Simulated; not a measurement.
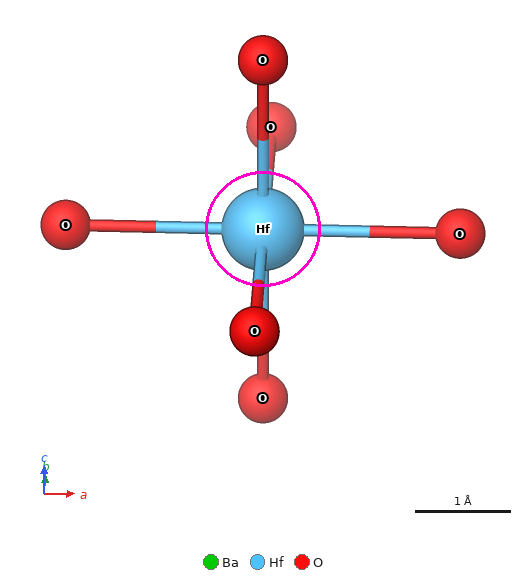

Perfect BaHfO3. Style: ball-and-stick. Shown: the atoms within 3.3 Å of one point, from a free direction.

Theory: DFT, PBEsol, PAW, plane waves. (plane-wave cutoff 420 eV; k-point mesh 1 × 1 × 1; mesh shifted by (0.25, 0.25, 0.25); collinear spin) Fermi-Dirac smearing of 0.01 eV. A uniform background neutralises the charged cell. The axes drawn are those of the host's conventional cell.

A hafnium atom is replaced by beryllium at the ringed place, in charge state −1. The supercell has 40 sites, and the atoms are relaxed at the host's cell.

Q: Predict the relaxed surroundings of the defect.

A: In the host the Hf atom has 6 O at 2.08 Å; the Be atom ends with 3 O at 1.60 Å. Of the host's atoms, a barium atom moves furthest from its site, by 0.20 Å. The Be atom itself moves 0.83 Å from where it was put. The cell's net moment is 1.00 μB.

The relaxed defect, seen from the same direction:

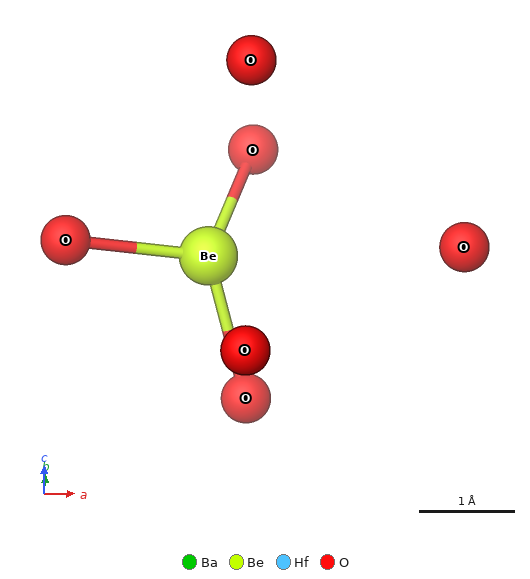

Limits of the set-up: the periodic images lie only 8.3 Å apart, so the values are limited by the cell's size; the cell is charged, on a uniform background, and energies carry no finite-size correction.

A run of the PBEsol relaxation behind this (40 atoms in its input) took 15 s (wall time) on one NVIDIA GB200 GPU, with 8 threads of Arm Neoverse V2. Command: `dft run in.yaml --threads 8 --pin off --max-ram 118750MiB --runs-dir r --events-out ev --progress --plain --backend cuda --devices 0, --max-vram 170GiB`. The machine was shared, so the time is rough. The program was a development build.
